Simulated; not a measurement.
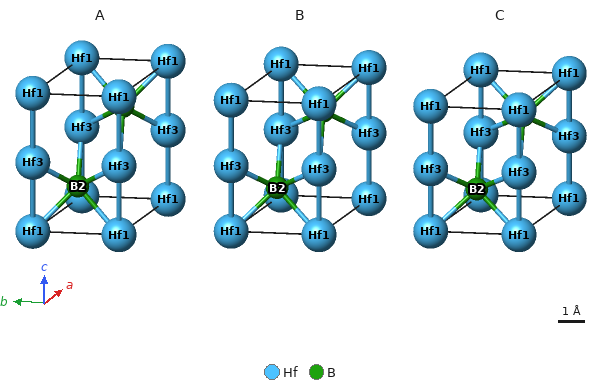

3 geometries from one relaxation of crystalline HfB (a generated structure, set up in P6_3/mmc), in shuffled order. Style: ball-and-stick. Shown: the cell of the calculation, from a free direction.

Case: stacking AA.

Computed with an electronic-structure code, DFT PBE, scalar-relativistic, plane waves, PAW. (plane-wave cutoff 420 eV; k-point mesh 12 × 12 × 6; occupations gaussian; smearing width 0.1 eV; no spin polarisation; cell and atoms relaxed; force threshold 0.01 eV/Å; at most 45 steps)

### Order the frames from highest to lowest energy.

C, B, A. They are steps 0, 1, 7, at +0.526 eV per cell of the calculation, +0.156 eV per cell of the calculation relative to the last. No atom moves by more than 0.005 Å relative to the cell. The volume changes by +5.3 %, with a = b 3.422 → 3.341 Å (−2.4 %), c 5.568 → 6.150 Å (+10.5 %). Among the contacts that change: Hf–Hf 2.784 → 3.075 Å, Hf–Hf 3.422 → 3.341 Å, B–Hf 2.417 → 2.467 Å. Bond angles that change, for instance: Hf–B–Hf 70.3° → 77.1°, Hf–B–Hf 90.1° → 85.3°, Hf–B–Hf 131.7° → 134.0°. The space group stays P6_3/mmc (No. 194). After 5 accepted moves (7 points after the start) the energy has fallen by 0.526 eV per cell of the calculation. All forces vanish by symmetry, so only the cell relaxes. The pressure goes from 9.85 to 0.00 GPa. At 2 points the geometry stayed and the basis and grid were re-selected for the new cell (energy shift of 5.3 meV per cell of the calculation at most each time).

Timing: the PBE cell relaxation behind this (4 atoms in its input) took 81 s (wall time) on one thread of Arm Neoverse V1, with a peak memory of 0.43 GiB. The command was `dft run input.yaml --threads 1 --pin off --max-ram 2560MiB --backend cpu --events-out ev --progress --plain --runs-dir out`. The host was shared, so the time is rough. The program was a development build.
